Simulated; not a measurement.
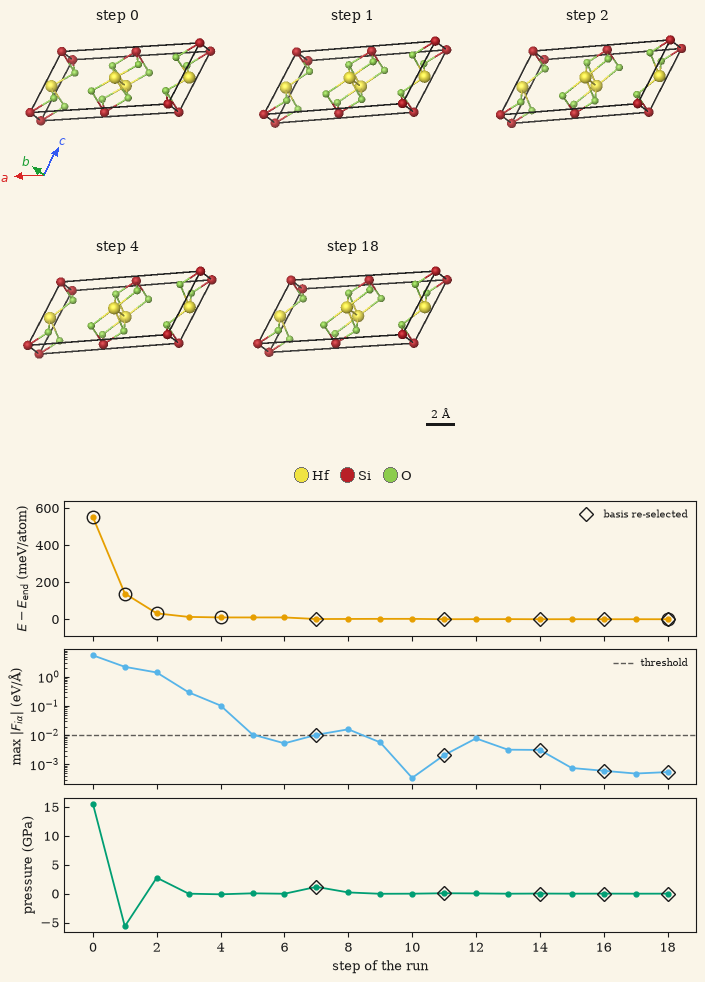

Frames of a relaxation of solid HfSiO4 (built on the CaPbI4-12 type type), marked on the history of the run. The picture is a ball-and-stick view of the conventional cell (2 times the calculation's cell), seen from a free direction. Lengths and directions refer to the drawn axes.

Level of theory: DFT, PBEsol, plane waves, PAW.

Input
```yaml
crystal:
  lattice:
    - [5.16744158, -1.4207144, 0.0]
    - [5.16744158, 1.4207144, 0.0]
    - [-2.37594291, 0.0, 4.36149174]
  atoms:
    - { symbol: Hf, position: [0.5, 0.5, 0.5] }
    - { symbol: Si, position: [0.0, 0.0, 0.0] }
    - { symbol: O, position: [0.62490055, 0.62490055, 0.30127093] }
    - { symbol: O, position: [0.12200605, 0.12200605, 0.7810905] }
    - { symbol: O, position: [0.37509945, 0.37509945, 0.69872907] }
    - { symbol: O, position: [0.87799395, 0.87799395, 0.2189095] }
kpoints:
  mp_grid: { grid: [8, 8, 6] }
hamiltonian:
  xc: pbesol
scf:
  occupations: { method: fermi_dirac, width: 0.03 }
relax:
  f_tol: 0.01
  cell: {}
  max_steps: 120
```

Launched with:
```bash
dft run input.yaml --threads 2 --pin off --max-ram 20275MiB --backend cpu --events-out ev --progress --plain --runs-dir out
```

Q: What happens along the run?

A: The largest moves relative to the cell, 0.35 Å, are those of O4 and O6. O6 goes along [1 0 −1]. Si and Hf stay in place. Cell: a 10.335 → 10.841 Å (+4.9 %), b 2.841 → 2.977 Å (+4.8 %), c 4.967 → 5.173 Å (+4.2 %), β 118.6° → 118.9°. Volume +14.2 %. Some distances before and after: Si2–O4 2.021 → 1.772 Å, Hf1–Hf1 2.841 → 2.977 Å, Hf1–O3 1.965 → 2.097 Å, Si2–O3 2.019 → 1.898 Å. Bond angles that change, for instance: O3–Si2–O3 89.5° → 103.3°, O3–Si2–O5 90.5° → 76.7°, Si2–O5–Si2 89.5° → 103.3°. The space group stays C2/m (No. 12). After 13 accepted moves (18 points after the start) the energy has fallen by 552 meV per atom. Largest force component: 5.5 eV/Å at the start, 0.00055 eV/Å at the end. The pressure goes from 15.57 to 0.01 GPa. At 5 points the geometry stayed and the basis and grid were re-selected for the new cell (energy shift of 8.6 meV per atom at most each time). Energy changes below include the shifts from bases selected anew. From step 0 to 1: O atoms move most (0.18 Å), volume +6.8 %, energy −413 meV per atom. From step 1 to 2: O atoms move most (0.20 Å), volume −0.5 %, energy −107 meV per atom. From step 2 to 4: O atoms move most (0.05 Å), volume +2.6 %, energy −22.0 meV per atom. From step 4 to 18: O atoms move most (0.04 Å), volume +4.7 %, energy −9.7 meV per atom.

| step | E − E(0), meV/atom | largest force component, eV/Å | pressure, GPa | volume, Å³/atom | note |
| --- | --- | --- | --- | --- | --- |
| 0 | 0.00 | 5.5107 | 15.57 | 10.673 |  |
| 1 | -413.06 | 2.2219 | -5.65 | 11.400 |  |
| 2 | -520.28 | 1.4215 | 2.77 | 11.347 |  |
| 3 | -539.49 | 0.2962 | 0.00 | 11.874 |  |
| 4 | -542.33 | 0.1044 | -0.10 | 11.642 |  |
| 5 | -542.38 | 0.0106 | 0.07 | 11.666 |  |
| 6 | -542.33 | 0.0053 | -0.01 | 11.680 |  |
| 7 | -550.92 | 0.0104 | 1.18 | 11.680 | same geometry, new basis |
| 8 | -550.52 | 0.0160 | 0.22 | 11.892 |  |
| 9 | -550.07 | 0.0057 | -0.01 | 11.984 |  |
| 10 | -550.00 | 0.0003 | 0.00 | 11.996 |  |
| 11 | -551.92 | 0.0021 | 0.08 | 11.996 | same geometry, new basis |
| 12 | -551.55 | 0.0078 | 0.05 | 12.086 |  |
| 13 | -551.44 | 0.0032 | 0.00 | 12.109 |  |
| 14 | -552.05 | 0.0031 | 0.03 | 12.109 | same geometry, new basis |
| 15 | -551.84 | 0.0008 | 0.01 | 12.154 |  |
| 16 | -552.06 | 0.0006 | 0.01 | 12.154 | same geometry, new basis |
| 17 | -551.93 | 0.0005 | 0.00 | 12.184 |  |
| 18 | -552.08 | 0.0005 | 0.01 | 12.184 | same geometry, new basis |

The PBEsol relaxation behind this (6 atoms in its input) took 80 s of wall time on 2 threads of AMD EPYC 7R13 (Zen 3), with a peak memory of 0.76 GiB. The host was shared with other jobs. The program was a development build.
